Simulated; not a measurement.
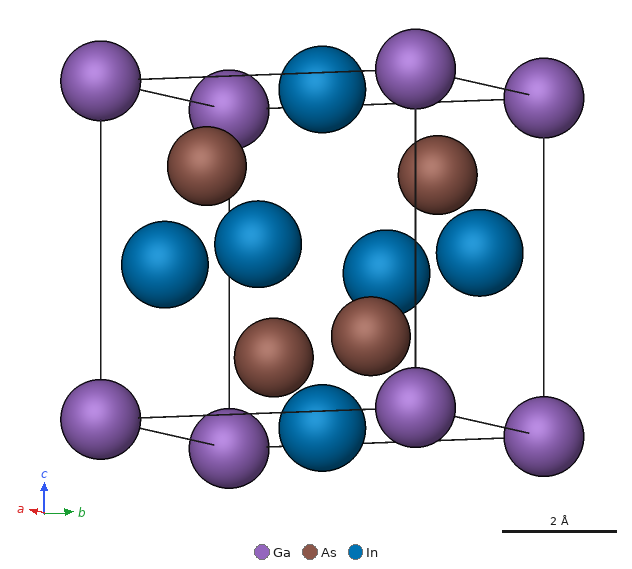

A spheres-only rendering, viewed from a general direction. The conventional unit cell is outlined; an atom on or near a face, edge or corner is repeated at each equivalent position.

In$_{3}$GaAs$_{4}$, space group P-43m (No. 215), a = 6.00 Å, b = 6.00 Å, c = 6.00 Å, α = 90.00°, β = 90.00°, γ = 90.00°.

Method: difference of finished runs, DFT, r2SCAN, plane waves, PAW; a kinetic-energy cutoff of 500 eV.

What does the calculation say: metal or gapped?

A semiconductor at this level, with a gap of 0.21 eV.

Its origin is a structure type filled with these elements by a generator (whether the compound takes this form wasn't checked). Earlier steps of the study, as a rule a relaxation of our own, may have changed the cell and positions, so they can lie some per cent off the listed ones. It went into a calculation with the program.
